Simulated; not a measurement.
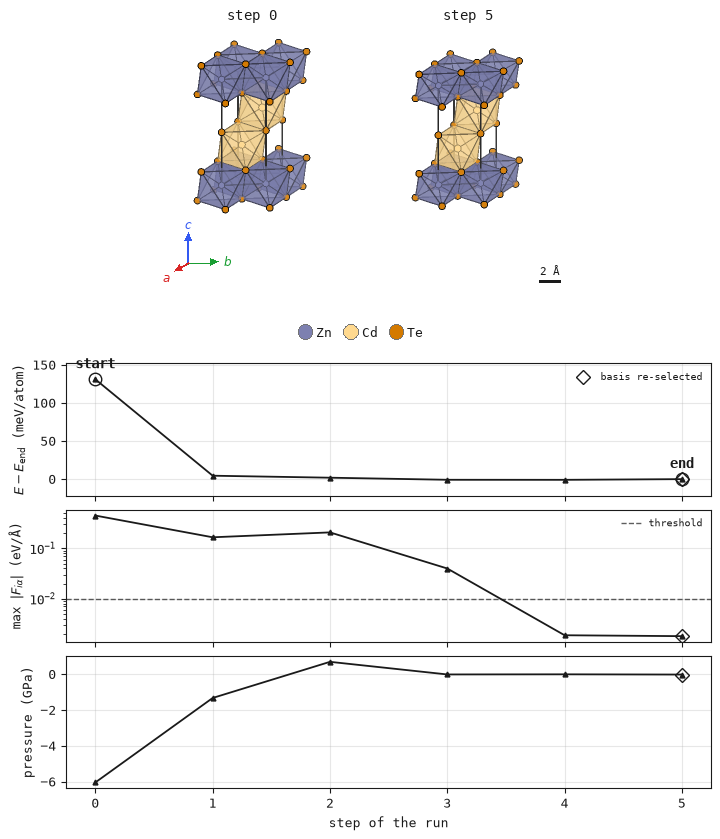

First and last geometry of a relaxation of crystalline ZnCd₂Te₃ (built on the CaSm2S3-164 type type), with the history of the run. Style: polyhedral. Shown: the cell of the calculation, slightly off an axis.

The calculation used DFT, PBEsol, plane waves, PAW. Settings: plane-wave cutoff 420 eV; k-point mesh 6 × 6 × 2; occupations fermi dirac; smearing width 0.03 eV; no spin polarisation; cell and atoms relaxed; force threshold 0.01 eV/Å; at most 120 steps.

Question: Did the run converge, and what did it change?

Answer: It converged. After 4 accepted moves (5 points after the start) the energy has fallen by 131 meV per atom. Largest force component: 0.45 eV/Å at the start, 0.0018 eV/Å at the end. Pressure: −6.04 GPa at the start and −0.02 GPa at the end. The SCF was repeated once at an unchanged geometry on a basis and grid sized afresh for the cell, which shifted the energy by 0.9 meV per atom at most. The largest moves relative to the cell, 0.17 Å, are those of Cd atoms. Largest moves by element: Cd 0.17 Å, Te 0.14 Å. Zn stays in place. The drawn cell changes as follows: a = b 4.404 → 4.188 Å (−4.9 %), c 10.781 → 10.084 Å (−6.5 %); the volume changes by −15.4 %. Near-neighbour distances that change, for instance: Te–Zn 3.109 → 2.863 Å, Cd–Te 3.186 → 2.993 Å, Cd–Te 3.049 → 2.981 Å. Bond angles that change, for instance: Te–Zn–Te 90.2° → 94.0°, Te–Zn–Te 89.8° → 86.0°, Zn–Te–Zn 90.2° → 94.0°. The space group stays P-3m1 (No. 164). Cost: 19 s on 2 threads of Arm Neoverse V2 (shared host), peak memory 0.55 GiB.
